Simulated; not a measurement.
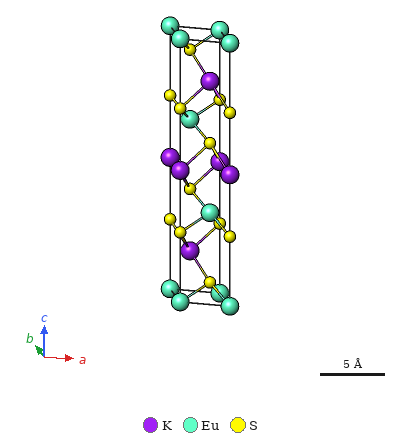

Fig. 1: The structure (ball-and-stick view of the cell 3 times as large as that of the calculation, set on its symmetry axes, seen slightly off an axis). Near neighbours in the crystal (not all of them lie inside the picture): K has 6 S at 3.18 Å; Eu has 6 S at 2.81 Å; S has 3 Eu at 2.81 Å and 3 K at 3.18 Å.

# Single-point calculation, with input and output: KEuS2 (part 1 of 2)

System: KEuS2 (R-3m, 4 atoms in the cell).
Method: DFT revPBE0, scalar-relativistic, plane waves, PAW.

The run did not end well.

The input:
```yaml
crystal:
  lattice:
    - [2.0689162251, 1.1944893395, 7.1347111208]
    - [-2.0689162251, 1.1944893395, 7.1347111208]
    - [0.0, -2.388978679, 7.1347111208]
  atoms:
    - { symbol: K, position: [0.5, 0.5, 0.5] }
    - { symbol: Eu, position: [0.0, 0.0, 0.0], spin: 6.81 }
    - { symbol: S, position: [0.2645900255, 0.2645900255, 0.2645900255] }
    - { symbol: S, position: [0.7354099745, 0.7354099745, 0.7354099745] }
basis:
  ecutwfc: 420
  ecutrho_ratio: 4
kpoints:
  mp_grid: { grid: [6, 6, 6] }
hamiltonian:
  xc: revpbe0
scf:
  occupations: { method: gaussian, width: 0.05 }
  n_extra_bands: 15
output:
  forces: true
  stress: true
  eigenvalues: true
  populations: true
  hubbard: { sites: [{ species: Eu, l: f }] }
  dos: { projected: true, de: 0.02 }
magnetization:
  spin_polarized: true
checkpoint:
  read: start.run
  write: ck
  compress: false
  write_wavefunctions: false
  write_every: 100000
```

Command:
```bash
dft run input.yaml --threads 4 --pin off --max-ram 6144MiB --backend cpu --events-out ev --progress --plain --runs-dir out
```

Output:
```
Warning: output.stress: scf.convergence.dr2_threshold = 1e-7 eV (the SCF's general default) is looser than the 4e-10 eV advised for a printed stress (1e-10 eV for each atom of the cell: 4). What an SCF threshold leaves in a stress goes as its square root, and in the free energy as the threshold itself, and one threshold admits the most on a small cell: of the crystals measured, under no hybrid functional and no lock of the moments, on runs that ended without the residual-converged pass, on stresses that held no estimate of that error, the worst erred by over 100 MPa in a component at 1e-7 eV an atom and by under 5 at 1e-10. Set scf.convergence.dr2_threshold to 4e-10 eV or tighter. The threshold is an SCF's pass mark: one that does not reach it within its budget of iterations ends unconverged, or closes short of it on a stop that the run arms, and scf.convergence.dr2_threshold's page says what that costs each kind of run
Warning: output.stress: scf.exx.energy_threshold = 1e-6 eV is looser than the 4e-8 eV advised for a stress under a hybrid functional (1e-8 eV for each atom of the cell: 4). Every SCF of the exchange loop can meet its threshold on dr2 while the loop round them stops early: no threshold on dr2 bounds what that leaves in the stress. Set scf.exx.energy_threshold to 4e-8 eV or tighter. The threshold is the loop's pass mark: a loop that does not reach it within its budget of cycles ends unconverged, and scf.exx.energy_threshold's page has the law
Warning: checkpoint.read: hamiltonian.xc differs: saved pbe, current revpbe0; the SCF iterates under this deck's functional from the saved state
Warning: checkpoint.read: the saved state's DFT+U term is not this run's: `term`: saved present, current none. As far as this difference goes, the run starts from the state without its orbitals and occupation matrices. It converges under its own deck, and can end on the saved state's solution where another lies lower in energy: compare its result with that of a run that reads no state
basis.fft_grid_basis auto: the FFT boxes are laid along the combinations [[1, 0, -1], [0, 1, -1], [0, 0, 1]] of the cell's own vectors, 4.138, 4.138 and 7.524 Å long. The dense box has 30×30×54 points. Along the cell's own vectors, as sized, it would have 54×54×54, 3.24 times as many. Of the 12 symmetry operations that the crystal satisfies within crystal.symmetry.tolerance (time reversal apart; of a slab, those that keep its plane) the dense box along the cell's own vectors carries 12, and the one as laid loses 8 of those. basis.fft_grid_basis: typed keeps the cell's own vectors: state it where this run's energies or levels are differenced outside the engine with another run's, or held beside a run that keeps those vectors.
Eu: projections on atomic orbitals take those of the free atom [Kr 4d10] 4f7 5s2 5p6 5d0 6s2, of charge +0.00 (hamiltonian.pseudopotentials.projection_atoms); the dataset's partial waves leave at most 1.0e-3 of an orbital's norm unspanned inside its sphere
scf.n_extra_bands = 15 over 19 filled bands (N_el = 38.0): the run solves 34 bands
Engine: dft, aarch64-unknown-linux-gnu
Pseudopotentials: kind: paw
Pseudopotential: K, paw, valence charge 9, recommended cutoff 420 eV (normal), K.paw
Pseudopotential: Eu, paw, valence charge 17, recommended cutoff 420 eV (normal), Eu.paw
Pseudopotential: S, paw, valence charge 6, recommended cutoff 420 eV (normal), S.paw
Functional definition: revPBE0
  parameter a = 0.25
  parameter kappa = 1.245
  parameter beta = 0.06672455060314922
  exchange = (1 - a)*pbe_x(kappa = kappa, mu = beta*pi^2/3) + a*exact_x
  correlation = pbe_c(beta = beta)
Crystal: 4 atoms, lattice volume = 105.792 Å³
Basis set: ecut = 420 eV, 2033 PW (Γ), FFT grids on a1−a3, a2−a3, a3, exchange–correlation on 60×60×108 points (8 copies of the dense FFT grid, shifted against one another)
Bands: 34, of which v1, the nominal top of the filled ones, is band 19 counted from 1 (18 counted from 0)
Symmetry: 12 space group operations
Space group: R-3m (ITA 166), of the structure as read, at distance tolerance 4.7e-5 Å
Magnetic group: BNS 166.97 (UNI 1327), of the structure as read, at distance tolerance 4.7e-5 Å
k-points: 32 of 216
Non-local potential: K, projectors of the file, l = 0: 3, l = 1: 2, l = 2: 2
Non-local potential: Eu, projectors of the file, l = 0: 3, l = 1: 2, l = 2: 2, l = 3: 3
Non-local potential: S, projectors of the file, l = 0: 2, l = 1: 2, l = 2: 2
PAW form: soft (Blöchl's): semilocal exchange-correlation on the pseudo side does not see the compensation charge
PAW frozen core: K, regenerated for the run's functional, and the local potential with it (the file was generated under x = pbe(κ = 0.804, μ = 0.2195149727645171), c = pbe(β = 0.06672455060314922))
PAW frozen core: Eu, regenerated for the run's functional, and the local potential with it (the file was generated under x = pbe(κ = 0.804, μ = 0.2195149727645171), c = pbe(β = 0.06672455060314922))
PAW frozen core: S, regenerated for the run's functional, and the local potential with it (the file was generated under x = pbe(κ = 0.804, μ = 0.2195149727645171), c = pbe(β = 0.06672455060314922))
PAW one-centre angular grid: K, 110 points (default); XC on 64 Gauss nodes
PAW one-centre angular grid: Eu, 590 points (default); XC on 64 Gauss nodes
PAW one-centre angular grid: S, 110 points (default); XC on 64 Gauss nodes
Initial density: read from a saved state, or passed on in memory by an earlier SCF of this step, an earlier step, the calling program or the single point that the run made first
Starting moments: Σ|m| = 6.81 μB on 1 of 4 sites; this step starts from the density that it was given
Initial wavefunctions: pseudopotential atomic-orbital guess
Functional: x = 0.75 revpbe(κ = 1.245, μ = 0.2195149727645171) + 0.25 exact, c = pbe(β = 0.06672455060314922)
Frozen-core exchange: fock
iter 1 solved again at ethr=1.53e-2 eV; its pass at ethr=1.00e-1 eV (dr2=5.80e0 eV) is discarded
SCF iter   1: F=—  HF=-12130.587095 eV  |F-HF|=—  |Δ(HF+E_count)|=         —  Δρ=7.16e-2 (↑7.16e-2 ↓2.03e-3)  dr2=5.91e0  dr2_m=1.25e0  M=6.078 μB ∫|m|=7.902 μB  β_m=0.30  ethr=1.53e-2  ⟨swp⟩=2.1  Hψ=8712  notcnv=0
preconditioner: auto → Kerker (q_TF=auto, 2.300 Å⁻¹)  [metal: Δε(μ)=0.025 eV  Ē_g=16.767 eV  σ=0.050 eV  W_gap=0.28  n_scr=28 (ndim 8)  ℏωp=21.1 eV  f_vac=0.042  D(μ)=1.38/eV (n_scr^D=2)]
spin=Collinear: Kerker preconditioning applied to the charge; magnetization (m = ρ↑ − ρ↓) channel mixes plain (no charge-response kernel on spin).
SCF iter   2: F=—  HF=-12129.174489 eV  |F-HF|=—  |Δ(HF+E_count)|=    1.41e0  Δρ=2.63e-2 (↑2.63e-2 ↓2.71e-3)  dr2=1.07e0  dr2_m=1.73e-1  M=6.000 μB ∫|m|=7.648 μB  β_m=0.37  ethr=1.53e-2  ⟨swp⟩=3.7  Hψ=5173  notcnv=0
iter 3 solved again at ethr=1.38e-4 eV; its pass at ethr=2.67e-3 eV (dr2=5.26e-2 eV) is discarded
SCF iter   3: F=—  HF=-12129.052421 eV  |F-HF|=—  |Δ(HF+E_count)|=   1.22e-1  Δρ=7.24e-3 (↑7.24e-3 ↓2.66e-3)  dr2=5.01e-1  dr2_m=1.13e-2  M=6.000 μB ∫|m|=7.310 μB  β_m=0.54  ethr=1.38e-4  ⟨swp⟩=3.9  Hψ=10292  notcnv=0  defer=3
SCF iter   4: F=—  HF=-12129.034895 eV  |F-HF|=—  |Δ(HF+E_count)|=   1.75e-2  Δρ=1.31e-2 (↑1.31e-2 ↓1.30e-3)  dr2=4.76e-1  dr2_m=4.16e-2  M=6.000 μB ∫|m|=7.539 μB  β_m=0.51  ethr=1.38e-4  ⟨swp⟩=4.6  Hψ=6319  notcnv=0
SCF iter   5: F=—  HF=-12128.998363 eV  |F-HF|=—  |Δ(HF+E_count)|=   3.65e-2  Δρ=3.41e-3 (↑3.41e-3 ↓8.72e-4)  dr2=3.67e-1  dr2_m=2.67e-3  M=6.000 μB ∫|m|=7.417 μB  β_m=0.76  ethr=1.38e-4  ⟨swp⟩=4.1  Hψ=5464  notcnv=0
SCF iter   6: F=—  HF=-12128.993169 eV  |F-HF|=—  |Δ(HF+E_count)|=   5.19e-3  Δρ=8.57e-4 (↑8.57e-4 ↓3.90e-4)  dr2=3.88e-1  dr2_m=1.49e-4  M=6.000 μB ∫|m|=7.374 μB  β_m=0.88  ethr=1.01e-4  ⟨swp⟩=3.8  Hψ=4672  notcnv=0
SCF iter   7: F=—  HF=-12128.992238 eV  |F-HF|=—  |Δ(HF+E_count)|=   9.31e-4  Δρ=7.78e-4 (↑7.78e-4 ↓1.06e-4)  dr2=7.23e-4  dr2_m=1.47e-4  M=6.000 μB ∫|m|=7.346 μB  β_m=0.91  ethr=1.71e-5  ⟨swp⟩=4.2  Hψ=5240  notcnv=0
SCF iter   8: F=—  HF=-12128.992278 eV  |F-HF|=—  |Δ(HF+E_count)|=   3.93e-5  Δρ=1.26e-3 (↑1.26e-3 ↓5.89e-5)  dr2=1.93e-3  dr2_m=3.89e-4  M=6.000 μB ∫|m|=7.370 μB  β_m=0.84  ethr=1.90e-6  ⟨swp⟩=3.6  Hψ=4900  notcnv=0
SCF iter   9: F=—  HF=-12128.992192 eV  |F-HF|=—  |Δ(HF+E_count)|=   8.55e-5  Δρ=1.00e-3 (↑1.00e-3 ↓3.79e-5)  dr2=1.20e-3  dr2_m=2.48e-4  M=6.000 μB ∫|m|=7.367 μB  β_m=0.92  ethr=1.90e-6  ⟨swp⟩=2.0  Hψ=3395  notcnv=0
SCF iter  10: F=—  HF=-12128.992047 eV  |F-HF|=—  |Δ(HF+E_count)|=   1.45e-4  Δρ=1.73e-4 (↑1.73e-4 ↓1.10e-5)  dr2=3.70e-5  dr2_m=7.23e-6  M=6.000 μB ∫|m|=7.357 μB  β_m=0.87  ethr=1.90e-6  ⟨swp⟩=2.1  Hψ=3600  notcnv=0
SCF iter  11: F=—  HF=-12128.992048 eV  |F-HF|=—  |Δ(HF+E_count)|=   9.69e-7  Δρ=1.64e-5 (↑1.64e-5 ↓8.19e-6)  dr2=3.79e-7  dr2_m=4.99e-8  M=6.000 μB ∫|m|=7.355 μB  β_m=0.94  ethr=9.73e-8  ⟨swp⟩=3.7  Hψ=4050  notcnv=0
SCF iter  12: F=-12128.992048 eV  HF=-12128.992048 eV  |F-HF|=3.55e-8  |Δ(HF+E_count)|=   3.71e-7  Δρ=5.65e-6 (↑5.64e-6 ↓5.65e-6)  dr2=9.49e-8  dr2_m=3.48e-9  M=6.000 μB ∫|m|=7.355 μB  ethr=9.97e-10  ⟨swp⟩=4.9  Hψ=7609  notcnv=0
SCF 1 converged in 12 iterations: F = -12128.992048 eV  dr2 = 9.49e-8
  Residual-converged pass: ⟨swp⟩=2.4  Hψ=3364  notcnv=0  max |occ|·‖R‖ = 6.6e-6 eV (tolerance 6.7e-6 eV)  dr2=9.50e-8  dr2_m=3.45e-9  dr2_onsite=6.52e-8  max |Δocc| = 3.5e-11
  greatest PAW one-centre occupation: 0.995 electrons in one spin orbital (limit 2), on the Eu atom at site 1 (counted from 0), in its partial waves of l = 0
hybrid outer 1: dexx = +3.240e-1 eV, tail = 1.94e0 eV
Initial density: handed on by an earlier stage of this run
Initial wavefunctions: those handed on with the density
Frozen-core exchange: fock
```

Timing: the revPBE0 single point behind this (4 atoms in its input) was stopped at its time limit after 2.3 min of wall time on 4 threads of Arm Neoverse V1, with a peak memory of 4.4 GiB. The host was shared, so the time is rough. The program was a development build.
